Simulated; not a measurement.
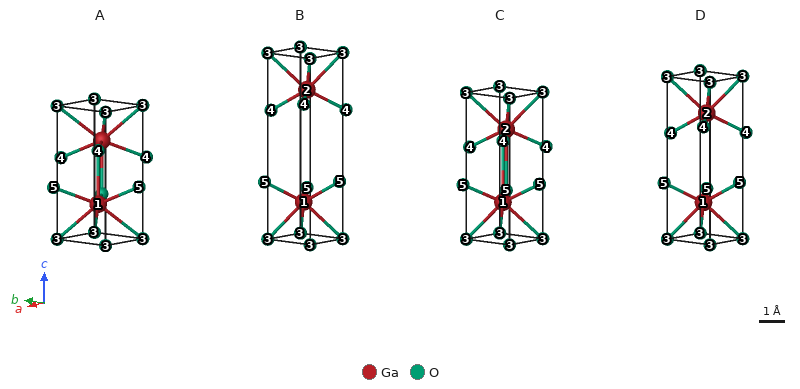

4 geometries from one relaxation of a crystal of Ga2O3 (a generated structure, set up in P-3m1), in shuffled order. The picture is a ball-and-stick view of the cell of the calculation, seen from a free direction.

Case: cell and atoms relaxed from a first guess.

These are results of DFT, PBE, PAW with the program's default frozen-core files, scalar-relativistic, not measurements. Settings: plane-wave cutoff 420 eV; k-point mesh 11 × 11 × 7; occupations fermi dirac; smearing width 0.08 eV; no spin polarisation; cell and atoms relaxed; force threshold 0.005 eV/Å; at most 80 steps.

> Order the frames from highest to lowest energy.

A, C, D, B. They are steps 0, 3, 9, 33, at +352 meV per atom, +93.1 meV per atom, +17.0 meV per atom relative to the last. The largest moves relative to the cell, 0.51 Å, are those of O4 and O5. O5 goes along −c. By element the largest moves are O 0.51 Å, Ga 0.43 Å. The drawn cell changes as follows: a = b 3.453 → 3.025 Å (−12.4 %), c 5.387 → 7.519 Å (+39.6 %); the volume changes by +7.1 %. Some distances before and after: Ga1–O4 2.155 → 3.949 Å, Ga1–O5 2.080 → 1.896 Å, Ga1–O3 2.391 → 2.248 Å. Near contacts open: Ga1–O4 (2.15 → 3.95 Å), Ga2–O5 (2.15 → 3.95 Å). Bond angles that change, for instance: Ga1–O5–Ga1 112.2° → 105.8°, O5–Ga1–O5 112.2° → 105.8°. The space group stays P-3m1 (No. 164). Over 24 accepted moves (33 points after the start) the energy falls by 352 meV per atom. Largest force component: 1.2 eV/Å at the start, 0.00067 eV/Å at the end. The pressure goes from −17.61 to 0.01 GPa. The line search rejected the trial steps at points 13, 19 of the run, counted from 0. The SCF was repeated 7 times at an unchanged geometry on a basis and grid sized afresh for the cell, which shifted the energy by 25.9 meV per atom at most.

The run behind this (5 atoms in its input) took 69 s on 2 threads of Intel Xeon 6975P-C (Granite Rapids), with a peak memory of 0.48 GiB. Launch command: `dft run input.yaml --threads 2 --pin off --max-ram 5120MiB --backend cpu --events-out ev --progress --plain --runs-dir out`. The host was shared, so the time is rough. The program was a development build.
